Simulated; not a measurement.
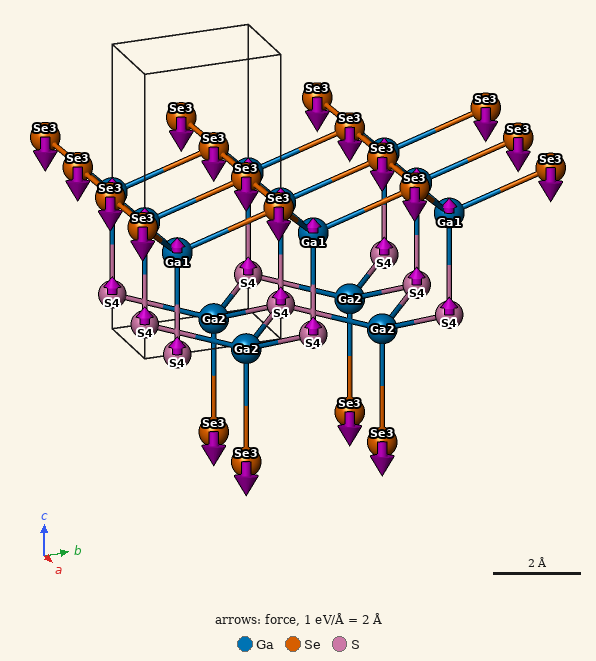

Starting geometry of crystalline Ga$_{2}$SeS (built on the Li2IBr-156 type type) with the computed forces as purple arrows. A ball-and-stick model of the cell of the calculation, repeated 2 × 2 × 1 with one cell outlined, seen slightly off an axis.

Computed with DFT, PBEsol, plane waves, PAW.

The input:
```yaml
crystal:
  lattice:
    - [4.12110633, 0.0, 0.0]
    - [-2.06055316, 3.56898277, 0.0]
    - [0.0, 0.0, 6.65560177]
  atoms:
    - { symbol: Ga, position: [0.0, 0.0, 0.47864621] }
    - { symbol: Ga, position: [0.33333333, 0.66666667, 0.02431974] }
    - { symbol: Se, position: [0.33333333, 0.66666667, 0.62614527] }
    - { symbol: S, position: [0.0, 0.0, 0.12088878] }
kpoints:
  mp_grid: { grid: [6, 6, 4] }
hamiltonian:
  xc: pbesol
scf:
  occupations: { method: fermi_dirac, width: 0.03 }
relax:
  f_tol: 0.01
  cell: {}
  max_steps: 120
```

Command:
```bash
dft run input.yaml --threads 2 --pin off --max-ram 2211MiB --backend cpu --events-out ev --progress --plain --runs-dir out
```

Q: Is this structure relaxed? If not, where do the atoms go?

A: It isn't relaxed: the largest force vector, on Se3, is 0.41 eV/Å. The final displacements follow the starting forces only in part (cosine between the two patterns 0.47). The atom that moves furthest relative to the cell is Ga1 (0.44 Å along +c). By element the largest moves are Ga 0.44 Å, Se 0.33 Å, S 0.30 Å. The drawn cell changes as follows: a = b 4.121 → 4.501 Å (+9.2 %), c 6.656 → 5.212 Å (−21.7 %); the volume changes by −6.6 %. Near-neighbour distances that change, for instance: Ga1–S4 4.275 → 2.607 Å, Ga2–Se3 4.006 → 2.606 Å, Ga1–S4 (another image) 2.381 → 2.604 Å, Ga2–S4 2.465 → 2.599 Å. New near contacts form: Ga1–S4 (4.27 → 2.61 Å), Ga2–Se3 (4.01 → 2.61 Å). Among the angles between lasting bonds that change: Se3–Ga1–S4 112.4° → 90.0°, Ga1–Se3–Ga2 112.4° → 90.0°, Ga1–S4–Ga2 105.1° → 90.0°. The space group (tolerance 0.01 Å) goes from P3m1 (No. 156) to P-6m2 (No. 187). Over 11 accepted moves (14 points after the start) the energy falls by 128 meV per atom. Largest force component: 0.41 eV/Å at the start, 0.00087 eV/Å at the end. The pressure goes from 1.25 to 0.00 GPa. The line search rejected the trial step at point 8 of the run, counted from 0. At 2 points the geometry stayed and the basis and grid were re-selected for the new cell (energy shift of 0.4 meV per atom at most each time). Cost: 110 s on 2 threads of Intel(R) Xeon(R) Processor @ 2.50GHz (Skylake/Cascade Lake), on a shared host, peak memory 0.41 GiB.
